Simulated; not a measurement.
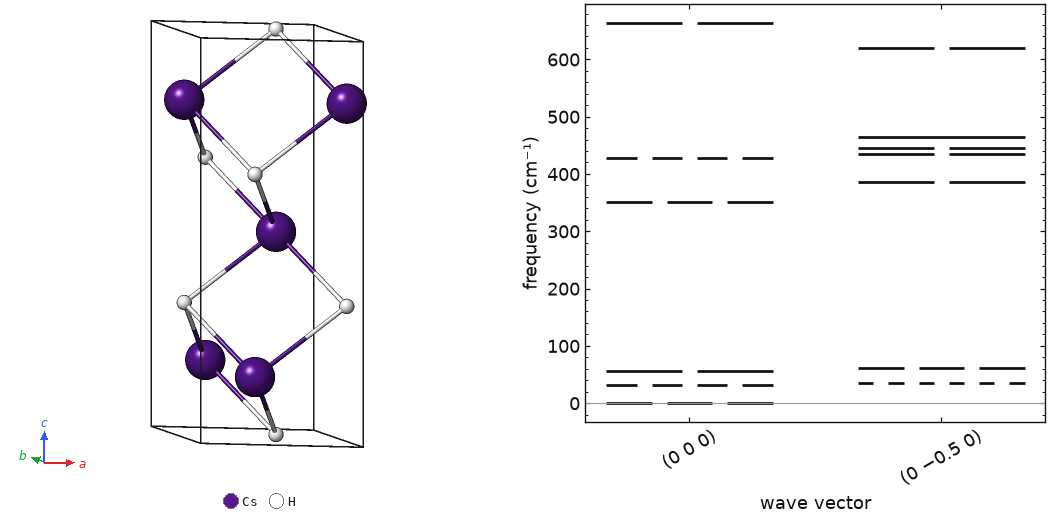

The figure shows the phonon frequencies at several wave vectors (in fractions of the reciprocal vectors of the given cell) for CsH, space group Fm-3m (No. 225) (cell built by us, not taken from a database). Imaginary frequencies are drawn as negative. The cell is drawn beside the plot.

Structure:
```yaml
crystal:
  lattice:
    - [4.55068, 0.00000, 0.00000]
    - [-2.27534, 3.94101, 0.00000]
    - [0.00000, 0.00000, 11.14483]
  atoms:
    - { symbol: Cs, position: [0.66670, 0.66670, 0.50000] }
    - { symbol: Cs, position: [0.33330, 0.00000, 0.16667] }
    - { symbol: Cs, position: [0.00000, 0.33330, 0.83333] }
    - { symbol: H, position: [0.00000, 0.33333, 0.33333] }
    - { symbol: H, position: [0.66667, 0.66667, 0.00000] }
    - { symbol: H, position: [0.33333, 0.00000, 0.66667] }
```

Calculation: harmonic phonon frequencies at the irreducible points of a q mesh with atoms at rest in the given cell, q in fractions of the reciprocal cell vectors, no long-range term at q = 0, imaginary frequencies are negative, the first points where there are many; plane waves with PAW datasets. Level: PBE, no spin polarisation.

```json
{"setting": "wave cutoff", "value": "420 eV"}
{"setting": "k mesh", "value": "6×6×4"}
{"setting": "occupations", "value": "fixed"}
{"setting": "pressure", "value": "0 GPa"}
{"setting": "phonon method", "value": "linear response"}
{"setting": "q mesh", "value": "2×2×1"}
```

Question: Is the structure dynamically stable by these modes?

Answer: No frequency is imaginary, so the structure is stable to these displacements at the wave vectors computed.

Question: What is the highest frequency?

Answer: The highest mode among the wave vectors computed lies at 663.9 cm⁻¹, at (0 0 0) (at the zone centre itself the field of polar modes is left out).

The PBE phonon run behind this took 19 min on one thread of Arm Neoverse N1, with a peak memory of 1.7 GiB. Launch command: `dft run input.yaml --threads 1 --pin off --max-ram 2560MiB --backend cpu --events-out ev --progress --plain --runs-dir out`. The host was shared, so the time is rough. The program was a development build.
